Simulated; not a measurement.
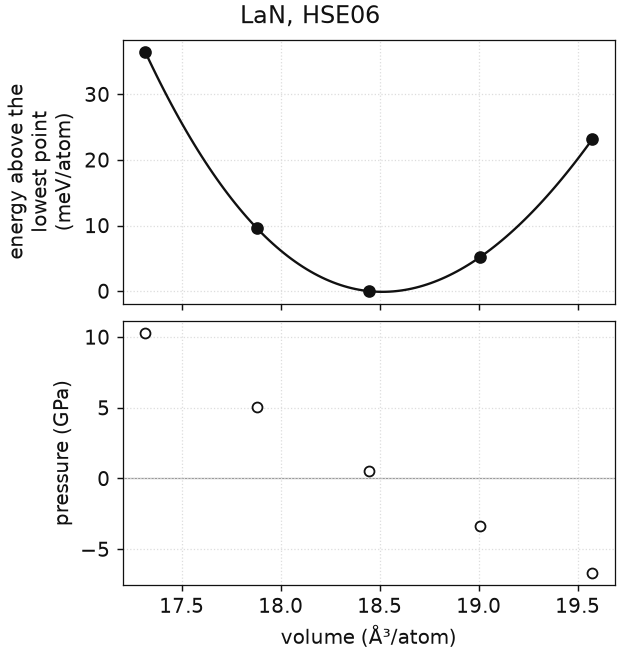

Plotted: energy above the lowest point and pressure against volume for LaN, space group Fm-3m (No. 225) (one of a set of cubic test structures, which need not be the stable phase).

How it was computed, with a development build: equation of state of a cubic crystal from periodic Kohn-Sham density functional theory without spin, third-order Birch-Murnaghan fit to the free energies; pressure corrected for the finite basis. Level: HSE06.

structure type rock salt; atoms in cell 2; space group number 225; lattice centring face-centred primitive; k mesh 4×4×4; occupation method Fermi–Dirac; occupation width 0.05 eV; wave cutoff 700 eV; datasets hard PAW; density tolerance 1e-10 eV; bands 17; density cutoff ratio 4; search for lower states default; exchange singularity regularized.

### Give the fitted equation-of-state parameters.

A third-order Birch–Murnaghan fit gives V0 = 18.51 Å³/atom, B0 = 135 GPa and B′ = 4.1.

### Read off the course of the pressure.

It falls from 10.3 GPa at volume 17.32 Å³/atom to −6.7 GPa at 19.57 Å³/atom, and changes sign near 18.52 Å³/atom.

Limits of the calculation: coarse k-mesh, values are not converged in k; pseudopotentials made with PBE, not this functional.

The computed values:

```csv
volume (Å³/atom),energy above the lowest point (meV/atom),pressure (GPa)
17.32,36.5,10.3
17.88,9.6,5.1
18.44,0.0,0.5
19.01,5.2,-3.4
19.57,23.1,-6.7
```
